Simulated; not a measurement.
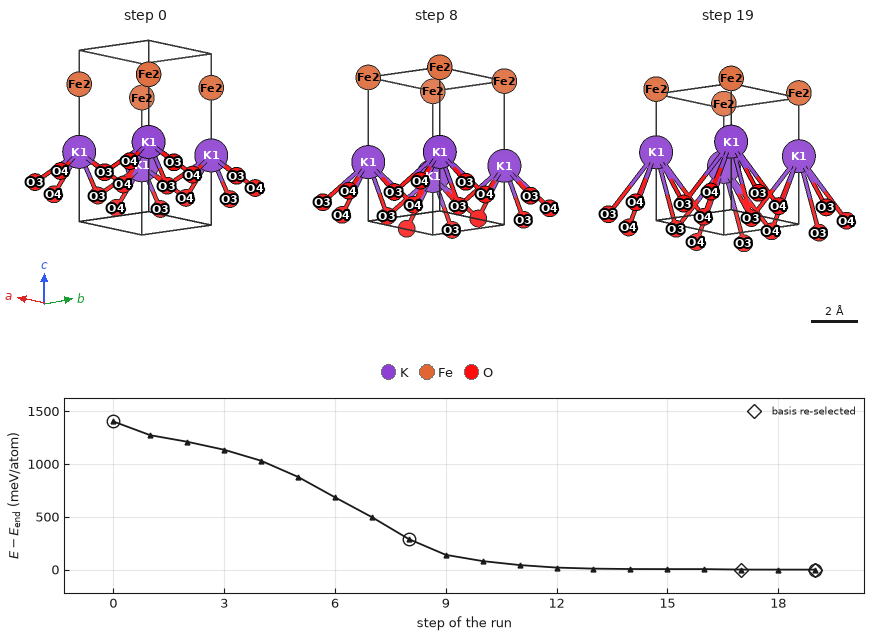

Frames of a relaxation of solid KFeO2 (a generated structure, set up in P6mm) (coarse preliminary run), marked on the history of the run. The picture is a ball-and-stick view of the cell of the calculation, seen from a free direction.

All numbers below come from an electronic-structure code, DFT PBE, scalar-relativistic, plane waves, PAW.

Input file:
```yaml
crystal:
  lattice:
    - [3.37091237, 0.0, 0.0]
    - [-1.68545618, 2.91929575, 0.0]
    - [0.0, 0.0, 7.92502442]
  atoms:
    - { symbol: K, position: [0.0, 0.0, 0.40670974] }
    - { symbol: Fe, position: [0.0, 0.0, 0.80186061], spin: 4.0 }
    - { symbol: O, position: [0.33333333, 0.66666667, 0.22328329] }
    - { symbol: O, position: [0.66666667, 0.33333333, 0.22328329] }
basis:
  ecutwfc: 420
kpoints:
  mp_grid: { grid: [6, 6, 2] }
hamiltonian:
  xc: pbe
scf:
  occupations: { method: gaussian, width: 0.1 }
  lower_state_search: "off"
output:
  forces: true
  stress: true
  eigenvalues: true
  populations: true
magnetization:
  spin_polarized: true
relax:
  adjacent_minimum: "off"
  f_tol: 0.04
  max_steps: 70
  cell: { stress_tol: 0.4 }
```

Command:
```bash
dft run input.yaml --threads 1 --pin off --max-ram 2560MiB --backend cpu --events-out ev --progress --plain --runs-dir out
```

### Describe the path.

The energy falls by 1403 meV per atom in 17 accepted moves (19 points after the start). Largest force component: 1.6 eV/Å at the start, 0.0017 eV/Å at the end. The pressure goes from 2.51 to 0.05 GPa. At 2 points the geometry stayed and the basis and grid were re-selected for the new cell (energy shift of 4.3 meV per atom at most each time). The atom that moves furthest relative to the cell is Fe2 (1.39 Å along +c). Largest moves by element: Fe 1.39 Å, O 1.08 Å, K 0.77 Å. Cell: a = b 3.371 → 3.646 Å (+8.1 %), c 7.925 → 5.849 Å (−26.2 %). Volume −13.7 %. Near-neighbour distances that change, for instance: K1–O3 6.758 → 3.603 Å, K1–Fe2 4.793 → 2.924 Å, Fe2–O3 3.865 → 2.105 Å, K1–O3 (another image) 2.429 → 3.603 Å. New near contacts form: Fe2–O3 (3.87 → 2.10 Å), Fe2–O4 (3.87 → 2.10 Å). The space group (tolerance 0.01 Å) goes from P6mm (No. 183) to P6/mmm (No. 191). The run may lie on a higher electronic state than the lowest, so the end point isn't shown to be the ground-state structure. The run took 120 s on 1 thread of Intel(R) Xeon(R) 6975P-C (Granite Rapids) (shared host), peak memory 0.47 GiB. Energy changes below include the shifts from bases selected anew. From step 0 to 8: Fe2 moves most (1.31 Å), volume −10.7 %, energy −1114 meV per atom. From step 8 to 19: K1 moves most (0.75 Å), volume −3.3 %, energy −289 meV per atom.

```tsv
step	E − E(0), meV/atom	largest force component, eV/Å	pressure, GPa	volume, Å³/atom	note
0	0.00	1.5689	2.51	19.497	
1	-130.15	0.6900	-0.17	19.233	
2	-192.02	0.7456	-0.98	18.860	
3	-267.87	0.9479	-1.14	18.388	
4	-371.78	1.4389	-1.24	17.934	
5	-524.88	2.0662	-0.13	17.549	
6	-718.13	2.4116	1.82	17.294	
7	-906.00	2.3630	3.73	17.177	
8	-1113.74	2.1036	5.05	17.404	
9	-1263.13	0.8647	3.82	17.968	
10	-1322.50	0.9856	-1.58	18.243	
11	-1359.89	0.6050	-0.64	17.331	
12	-1383.86	0.3504	-0.29	17.178	
13	-1393.81	0.1368	-0.20	16.941	
14	-1397.48	0.0185	-0.42	16.944	
15	-1398.28	0.0246	0.24	16.614	
16	-1398.27	0.0093	0.02	16.787	
17	-1402.61	0.0092	0.34	16.787	same geometry, new basis
18	-1403.02	0.0017	0.05	16.830	
19	-1403.14	0.0017	0.05	16.830	same geometry, new basis
```

Limits of the set-up: the k-point mesh may be coarse for a cell with partly filled bands.
